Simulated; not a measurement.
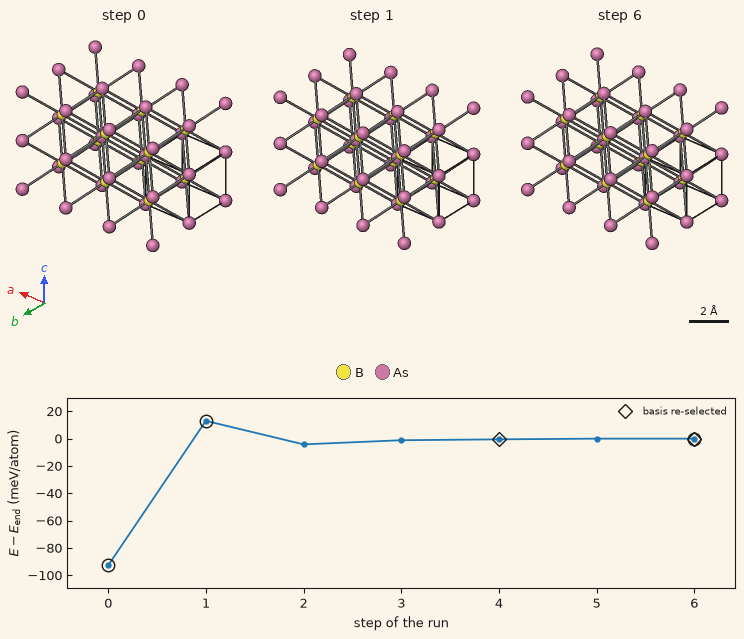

Frames of a relaxation of a crystal of BAs (a generated structure, set up in Pm-3m), marked on the history of the run. A ball-and-stick model of the cell of the calculation, repeated 3 × 2 × 2 with one cell outlined, seen from a free direction.

The run lets cell and atoms move.

The calculation used Kohn-Sham DFT of a periodic cell, PBE, built-in PAW.

Input file:
```yaml
crystal:
  lattice:
    - [2.93437, 0.0, 0.0]
    - [0.0, 2.93437, 0.0]
    - [0.0, 0.0, 2.93437]
  atoms:
    - { symbol: B, position: [0.5, 0.5, 0.5] }
    - { symbol: As, position: [0.0, 0.0, 0.0] }
hamiltonian:
  xc: pbe
  pseudopotentials: { kind: paw }
kpoints:
  mp_grid: { grid: [9, 9, 9] }
scf:
  occupations: { method: fermi_dirac, width: 0.05 }
output:
  forces: true
  stress: true
  eigenvalues: true
relax:
  f_tol: 0.01
  max_steps: 40
  cell: { stress_tol: 0.05, p_target: 20.0 }
```

Command:
```bash
dft run input.yaml --threads 2 --pin off --max-ram 5632MiB --backend cpu --events-out ev --progress --plain --runs-dir out
```

> Describe the path.

The energy rises by 92.7 meV per atom in 4 accepted moves (6 points after the start). With the target pressure of 20 GPa, the enthalpy E + pV changes by −114 meV per atom. All forces vanish by symmetry, so only the cell relaxes. Pressure: 0.35 GPa at the start and 20.00 GPa at the end. The SCF was repeated twice at an unchanged geometry on a basis and grid sized afresh for the cell, which shifted the energy by 0.7 meV per atom at most. No atom moves by more than 0.005 Å relative to the cell. The volume changes by −13.1 %, with a = b = c 2.934 → 2.800 Å (−4.6 %). Among the contacts that change: As–B 2.541 → 2.425 Å. The space group stays Pm-3m (No. 221). The run took 3.6 s on 2 threads of Arm Neoverse V2 (shared host), peak memory 0.28 GiB. Energy changes below include the shifts from bases selected anew. From step 0 to 1: volume −13.9 %, energy +106 meV per atom. From step 1 to 6: volume +1.0 %, energy −13.0 meV per atom.
